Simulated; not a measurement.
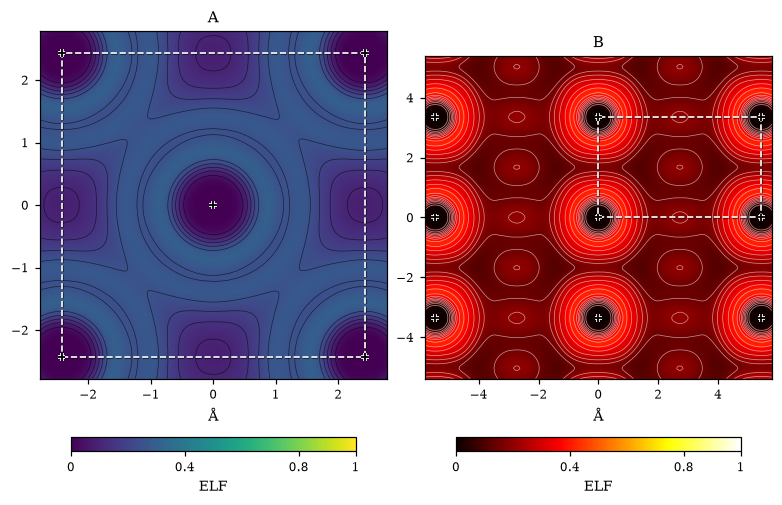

The electron localisation function of 2 systems, each on a plane through atoms (crosses mark nuclei in the plane).

Computed with an electronic-structure code, DFT, PBEsol, plane waves (420 eV) with PAW, scalar-relativistic.

System 1: Tl, the (100) plane of the conventional cell. Space group P6/mmm; set up as Tl, omega (AlB2-type); a generated structure, not necessarily the stable one; computed without spin polarisation.

System 2: In, the (100) plane of the conventional cell. Space group Fm-3m; set up as In, fcc; a generated structure, not necessarily the stable one; changed on purpose from its base cell (volume × 1.12); computed pressure about −4 GPa in this cell; computed without spin polarisation.

Match each panel to its system.

Answer. Panel A is system 2, In: the plane holds In. In–In (3.43 Å): the ELF is about 0.25 at the midpoint: no shared electron pair shows on this line. Panel B is system 1, Tl: the plane holds Tl. Tl–Tl (3.36 Å): the ELF is about 0.15 at the midpoint (no localised pair shows between them).

Timing: of two timed runs behind this, the shorter took 1.2 s of wall time and the longer 3.5 s, on 2 threads of Arm Neoverse V1 or Arm Neoverse V2. For example: PBEsol equation of state, 1.2 s. The hosts were shared with other jobs. The program was a development build.
